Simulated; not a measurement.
ScAlH₆

The calculation's input:

```
crystal:
  lattice:
    - [2.1700867181, 1.2529001491, 4.3085731444]
    - [-2.1700867181, 1.2529001491, 4.3085731444]
    - [0.0, -2.5058003035, 4.3085731429]
  atoms:
    - { symbol: Sc, position: [0.5, 0.5, 0.5] }
    - { symbol: Al, position: [0.0, 0.0, 0.0] }
    - { symbol: H, position: [0.582804888, 0.9595340885, 0.2225808949] }
    - { symbol: H, position: [0.9595340885, 0.2225808949, 0.582804888] }
    - { symbol: H, position: [0.7774191051, 0.417195112, 0.0404659115] }
    - { symbol: H, position: [0.0404659115, 0.7774191051, 0.417195112] }
    - { symbol: H, position: [0.417195112, 0.0404659115, 0.7774191051] }
    - { symbol: H, position: [0.2225808949, 0.582804888, 0.9595340885] }
kpoints:
  mp_grid: { grid: [6, 6, 6] }
hamiltonian:
  xc: r2scan
  dispersion: rvv10
scf:
  occupations: { method: fermi_dirac, width: 0.03 }
relax:
  f_tol: 0.01
  cell: {}
  max_steps: 120
output:
  write_density: true
  write_potential: true
  elf: true
  volumetric_format: npy
```

Launched as:

```sh
dft run input.yaml --threads 4 --pin off --max-ram 4608MiB --backend cpu --events-out ev --progress --plain --runs-dir out
```

Below, planes, directions and counts refer to the conventional cell (a = 4.48 Å, b = 4.48 Å, c = 12.91 Å, α = 90.00°, β = 90.00°, γ = 120.00°).

The fields are those of the run's last geometry, not of the input's.

Space group R-3; a cell that goes back to a database of computed crystals (as listed there, or changed since), not necessarily the ambient phase; started from the MgTiF6-148 prototype, which need not be the ambient phase.

All numbers below come from an electronic-structure code, DFT, r2SCAN+rVV10, plane waves, PAW.

In a PAW calculation such maps are meaningful between the atoms, not at the nuclei.

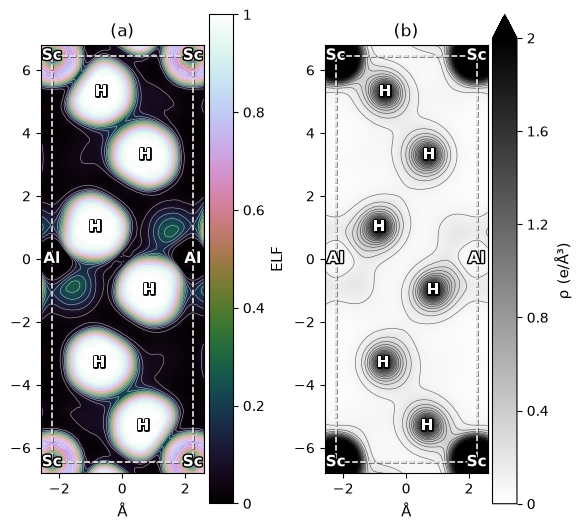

Figure 1. (a) ELF; (b) valence pseudo-density on the (100) plane of the conventional cell.

Interpret the plot.

Atoms in the plane: Sc, Al and H. Al–H (1.71 Å): ρ at the midpoint is about 0.33 e/Å³; the ELF climbs to about 1 towards the hydrogen. Sc–H (1.95 Å): the density is about 0.51 e/Å³ at the midpoint; the ELF climbs to about 1 towards the hydrogen. Between the atoms the lowest density in this plane is 0.02 e/Å³. The features right at Sc lie inside the PAW spheres, where the map follows smoothed inner orbitals and isn't to be read closely.

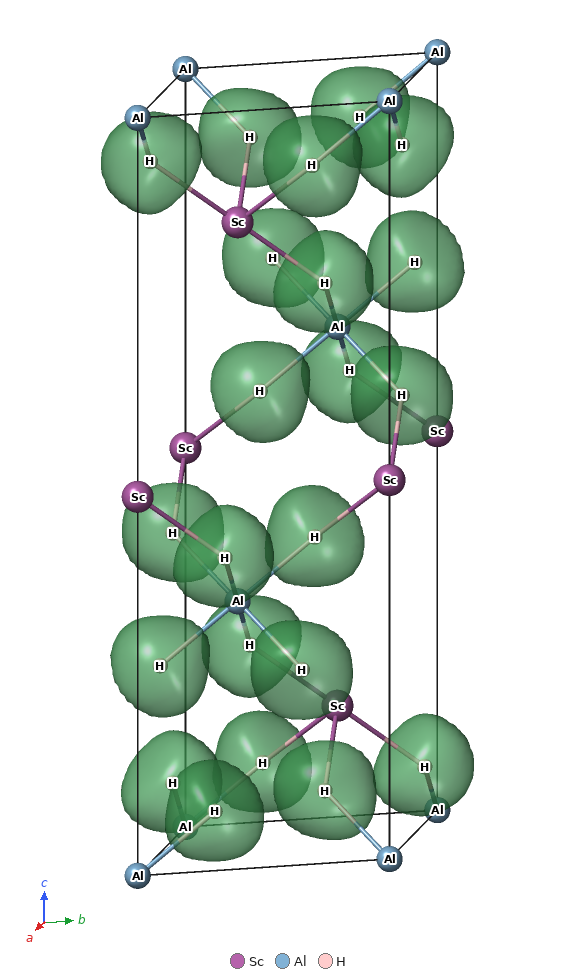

Figure 2. Isosurface of the electron localisation function at 0.8 (green), seen slightly off an axis. Only the valence region is drawn (cores and ρ < 0.01 e/Å³ removed). Sticks mark near contacts.

Identify the bonds, lone pairs and shells in this picture.

The surface consists of 18 regions around hydrogen nuclei, counted in one cell of 24 atoms. Any copies at cell faces, edges or corners count once.

Does the calculation give a band gap?

It is gapped, with a Kohn–Sham gap of 2.0 eV on the k-point mesh (the band edges may lie off the mesh, which would make the gap smaller).

Run time: the r2SCAN+rVV10 relaxation behind this (8 atoms in its input) took 30 s on 4 threads of Arm Neoverse V1, with a peak memory of 0.87 GiB. The host was shared with other jobs. The program was a development build.
